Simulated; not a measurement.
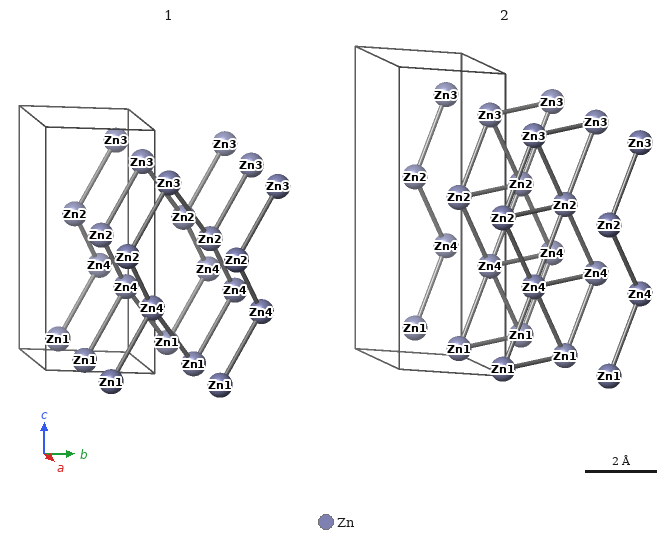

Two geometries of solid Zn (built on the iodine_64 type) (coarse preliminary run), drawn at one scale. One is the start of a relaxation, the other its converged end. A ball-and-stick model of the cell of the calculation, repeated 3 × 2 × 1 with one cell outlined, seen slightly off an axis.

The calculation used DFT PBE, scalar-relativistic, plane waves, PAW. Settings: plane-wave cutoff 420 eV; k-point mesh 6 × 6 × 4; occupations gaussian; smearing width 0.1 eV; no spin polarisation; cell and atoms relaxed; force threshold 0.04 eV/Å; at most 70 steps.

Which of the two is the end point?

Answer. Structure 2 is the relaxed one. Case: iodine type (Cmce, No. 64). The largest moves relative to the cell, 0.27 Å, are those of Zn1, Zn2, Zn3 and Zn4. Zn4 goes roughly along [−1 1 0]. Cell: a = b 3.133 → 3.179 Å (+1.4 %), c 7.048 → 8.764 Å (+24.4 %), γ 66.9° → 48.4°. Volume +4.1 %. Some distances before and after: Zn1–Zn1 3.455 → 2.608 Å, Zn1–Zn3 1.948 → 2.549 Å, Zn1–Zn3 (another image) 2.927 → 2.550 Å. Among the angles between lasting bonds that change: Zn4–Zn1–Zn4 85.3° → 61.5°, Zn3–Zn1–Zn4 105.2° → 118.5°, Zn3–Zn1–Zn4 169.5° → 180.0°. The space group (tolerance 0.01 Å) goes from Cmce (No. 64) to Fmmm (No. 69). After 14 accepted moves (17 points after the start) the energy has fallen by 792 meV per atom. Largest force component: 5.3 eV/Å at the start, 0.00031 eV/Å at the end. The pressure goes from 21.85 to 0.16 GPa. The line search rejected the trial step at point 7 of the run, counted from 0. The SCF was repeated twice at an unchanged geometry on a basis and grid sized afresh for the cell, which shifted the energy by 20.9 meV per atom at most.

Time and hardware: the PBE cell relaxation behind this (4 atoms in its input) took 83 s on one thread (processor not recorded). The program was a development build.
